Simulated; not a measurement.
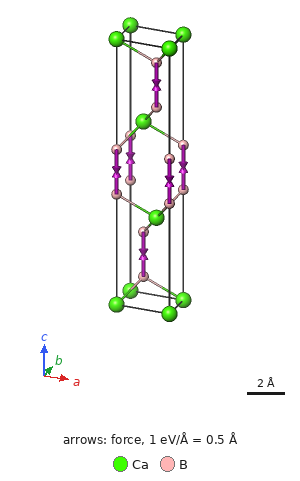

Starting geometry of solid CaB2 (a generated structure, set up in R-3m) (coarse preliminary run) with the computed forces as purple arrows. The picture is a ball-and-stick view of the conventional cell (3 times the calculation's cell), seen slightly off an axis. Lengths and directions refer to the drawn axes.

Method: DFT PBE, scalar-relativistic, plane waves, PAW.

The input:
```yaml
crystal:
  lattice:
    - [1.92232143, 1.1098528, 4.92991887]
    - [-1.92232143, 1.1098528, 4.92991887]
    - [0.0, -2.21970559, 4.92991887]
  atoms:
    - { symbol: Ca, position: [0.0, 0.0, 0.0] }
    - { symbol: B, position: [0.41606411, 0.41606411, 0.41606411] }
    - { symbol: B, position: [0.58393589, 0.58393589, 0.58393589] }
basis:
  ecutwfc: 420
kpoints:
  mp_grid: { grid: [6, 6, 6] }
hamiltonian:
  xc: pbe
scf:
  occupations: { method: gaussian, width: 0.1 }
  lower_state_search: "off"
output:
  forces: true
  stress: true
  eigenvalues: true
relax:
  adjacent_minimum: "off"
  f_tol: 0.04
  max_steps: 70
  cell: { stress_tol: 0.4 }
```

Run as
```bash
dft run input.yaml --threads 1 --pin off --max-ram 2048MiB --backend cpu --events-out ev --progress --plain --runs-dir out
```

> Is this structure relaxed? If not, where do the atoms go?

It isn't relaxed: the largest force vector, on B atoms, is 2.83 eV/Å. The atoms end up moving mostly along the starting forces (cosine between the two patterns 1.00). The energy falls by 1061 meV per atom in 11 accepted moves (15 points after the start). The largest force component goes from 2.8 to 0.039 eV/Å. Pressure: 0.32 GPa at the start and 0.04 GPa at the end. The line search rejected the trial steps at points 3, 8 of the run, counted from 0. The SCF was repeated twice at an unchanged geometry on a basis and grid sized afresh for the cell, which shifted the energy by 0.7 meV per atom at most. The largest moves relative to the cell, 0.57 Å, are those of B2 and B3. B3 goes along −c. Ca stays in place. Cell: a = b 3.845 → 3.477 Å (−9.6 %), c 14.790 → 16.297 Å (+10.2 %). Volume −9.9 %. Near-neighbour distances that change, for instance: B2–B3 2.483 → 1.596 Å, Ca1–Ca1 3.845 → 3.477 Å, Ca1–B2 2.535 → 2.776 Å. New near contacts form: B2–B3 (2.48 → 1.60 Å). Bond angles that change, for instance: B2–Ca1–B3 81.3° → 102.5°, B2–Ca1–B2 98.7° → 77.5°, Ca1–B3–Ca1 98.7° → 77.5°. The space group stays R-3m (No. 166).

Time and hardware: the PBE cell relaxation behind this (3 atoms in its input) needed 34 s of wall time on one thread of Arm Neoverse V1, with a peak memory of 0.35 GiB. The host was shared, so the time is rough. The program was a development build.
